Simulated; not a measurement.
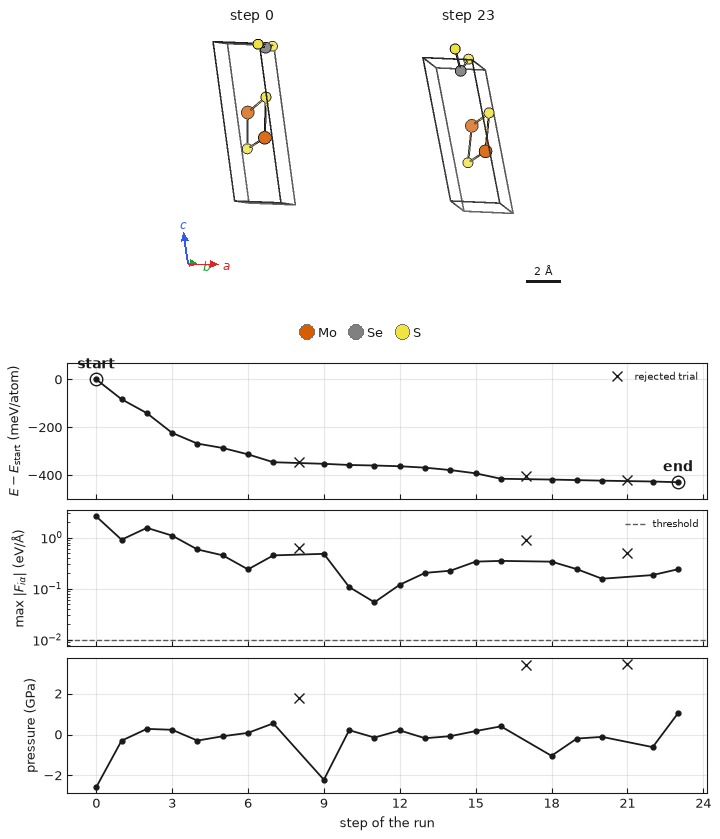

First and last geometry of a relaxation of crystalline Mo₂SeS₃ (built on the Ca2CuO3-71 type type), with the history of the run. The picture is a ball-and-stick view of the cell of the calculation, reduced to other axes, seen from a free direction. Lengths and directions refer to the drawn axes.

Case: shaken.

All numbers below come from DFT, PBEsol, plane waves, PAW.

Input
```yaml
crystal:
  lattice:
    - [-1.4695104799, 2.1241962643, 9.4551406694]
    - [1.3773832265, -2.2012954677, 9.4585624428]
    - [1.4631568117, 2.1970277016, -9.4724773411]
  atoms:
    - { symbol: Mo, position: [0.7794749791, 0.2654256995, 0.475786225] }
    - { symbol: Mo, position: [0.2103479848, 0.6291992881, 0.4309707555] }
    - { symbol: Se, position: [0.5171449187, -0.0035044501, 0.5340339486] }
    - { symbol: S, position: [-0.0045961532, 0.0253419361, 0.0255391965] }
    - { symbol: S, position: [0.3392137015, 0.7823847235, 0.4547982591] }
    - { symbol: S, position: [0.6813082811, 0.1106473911, 0.4534525326] }
kpoints:
  mp_grid: { grid: [8, 8, 8] }
hamiltonian:
  xc: pbesol
scf:
  occupations: { method: fermi_dirac, width: 0.05 }
relax:
  f_tol: 0.01
  cell: {}
  max_steps: 120
```

Run as
```bash
dft run input.yaml --threads 2 --pin off --max-ram 2211MiB --backend cpu --events-out ev --progress --plain --runs-dir out
```

Q: Read the history and describe the run.

A: The run was cut off at its time limit before it had confirmed the relaxation, so the last structure need not be the relaxed one. After 20 accepted moves (23 points after the start) the energy has fallen by 429 meV per atom. The largest force component goes from 2.6 to 0.24 eV/Å. Pressure: −2.58 GPa at the start and 1.04 GPa at the end. The line search rejected the trial steps at points 8, 17, 21 of the run, counted from 0. The atom that moves furthest relative to the cell is S4 (1.25 Å roughly along [−3 −1 1]). Largest moves by element: S 1.25 Å, Se 1.14 Å, Mo 0.92 Å. The drawn cell changes as follows: a 2.841 → 3.012 Å (+6.0 %), b 4.321 → 4.078 Å (−5.6 %), c 9.773 → 9.116 Å (−6.7 %), α 102.3° → 116.5°, β 97.8° → 99.5°, γ 90.2° → 89.7°; the volume changes by −15.1 %. Some distances before and after: Mo1–Se3 4.602 → 2.687 Å, Mo2–S4 4.058 → 2.467 Å, Mo1–Mo2 2.975 → 3.479 Å, Mo1–S5 2.765 → 2.364 Å. New bonds form, among them: Mo2–S4 (4.06 → 2.47 Å). Among the angles between lasting bonds that change: S4–Se3–S4 171.6° → 127.1°, Se3–S4–Se3 171.6° → 127.1°, Mo1–S5–Mo1 140.4° → 156.7°. The space group stays P1 (No. 1).

Run time: the PBEsol relaxation behind this (6 atoms in its input) was stopped at its time limit after 25 min of wall time on 2 threads of Arm Neoverse V1, with a peak memory of 1 GiB. The host was shared, so the time is rough. The program was a development build.
